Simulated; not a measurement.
**TlF3: density, localisation and related maps**

The calculation's input:

```
crystal:
  lattice:
    - [4.3663851349, 0.0, 0.0]
    - [0.0, 4.3663851349, 0.0]
    - [0.0, 0.0, 4.3663851349]
  atoms:
    - { symbol: Tl, position: [0.5, 0.5, 0.5] }
    - { symbol: F, position: [0.5, 0.5, 0.0] }
    - { symbol: F, position: [0.0, 0.5, 0.5] }
    - { symbol: F, position: [0.5, 0.0, 0.5] }
basis:
  ecutwfc: 420
kpoints:
  mp_grid: { grid: [6, 6, 6] }
  band_path:
    path:
      - [[0.0, 0.0, 0.0], [0.0, 0.5, 0.0], [0.5, 0.5, 0.0], [0.0, 0.0, 0.0], [0.5, 0.5, 0.5], [0.0, 0.5, 0.0]]
      - [[0.5, 0.5, 0.5], [0.5, 0.5, 0.0]]
    npoints: 10
hamiltonian:
  xc: pbe
scf:
  occupations: { method: gaussian, width: 0.02 }
output:
  forces: true
  stress: true
  eigenvalues: true
  populations: true
  dos: { projected: true, de: 0.02 }
  bader: false
  write_density: true
  write_potential: true
  elf: true
  volumetric_format: npy
magnetization:
  noncollinear: true
  spin_orbit: true
```

Command:

```sh
dft run input.yaml --threads 1 --pin off --max-ram 2560MiB --backend cpu --events-out ev --progress --plain --runs-dir out
```

Below, planes, directions and counts refer to the conventional cell (a = 4.37 Å, b = 4.37 Å, c = 4.37 Å, α = 90.00°, β = 90.00°, γ = 90.00°).

Space group Pm-3m; a generated structure, not necessarily the stable one.

Level of theory: DFT PBE, spin-orbit coupling, plane waves, PAW.

The density is the valence pseudo-density of a PAW calculation; it isn't the true density close to the nuclei.

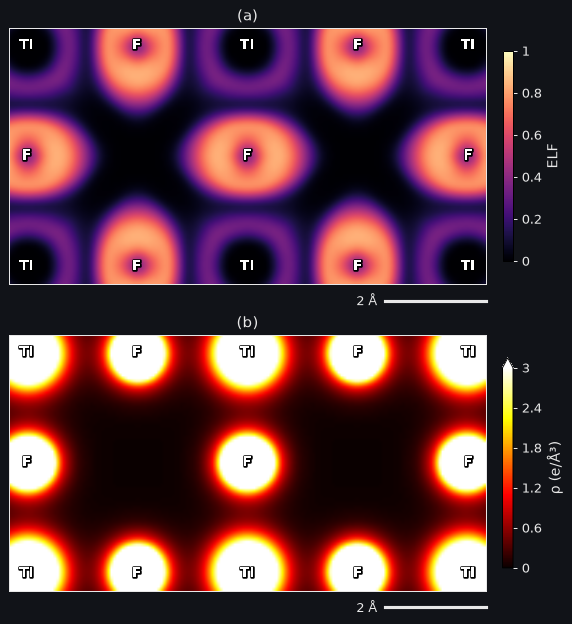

Figure 1. (a) ELF; (b) valence pseudo-density on the (100) plane of the conventional cell.

Interpret the plot.

Answer. Atoms in the plane: Tl and F.
Tl–F (2.18 Å): ρ is about 0.54 e/Å³ halfway; the ELF is about 0.15 at the midpoint (no shared electron pair shows on this line).
The density dies away to nearly zero in the voids.
The ELF also peaks beside F, away from the bonds: lone-pair regions.

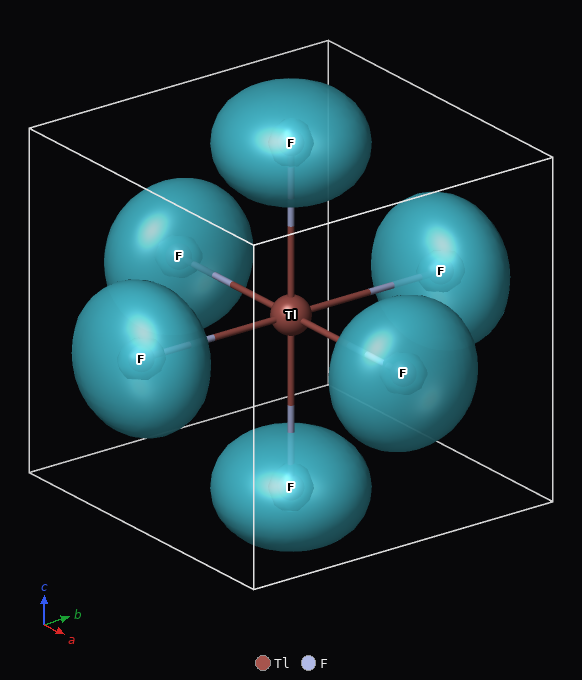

Figure 2. Isosurface of the electron localisation function at 0.65 (cyan), seen at an oblique angle. Core shells and regions of very low density are left out. Sticks mark near contacts.

What do the ELF domains correspond to?

Answer. At this value the surface marks out three regions wrapped around F (the valence shell of each), counted in one cell of 4 atoms. Any copies at cell faces, edges or corners count once.

Does the calculation give a band gap?

Answer. It is gapped, with a Kohn–Sham gap of 0.68 eV at the computed k-points (the band edges may lie off the mesh, which would make the gap smaller).

Cost: the PBE single point with spin-orbit coupling behind this (4 atoms in its input) took 51 s of wall time on one thread of Arm Neoverse V1, with a peak memory of 0.51 GiB. The host was shared with other jobs. The program was a development build.
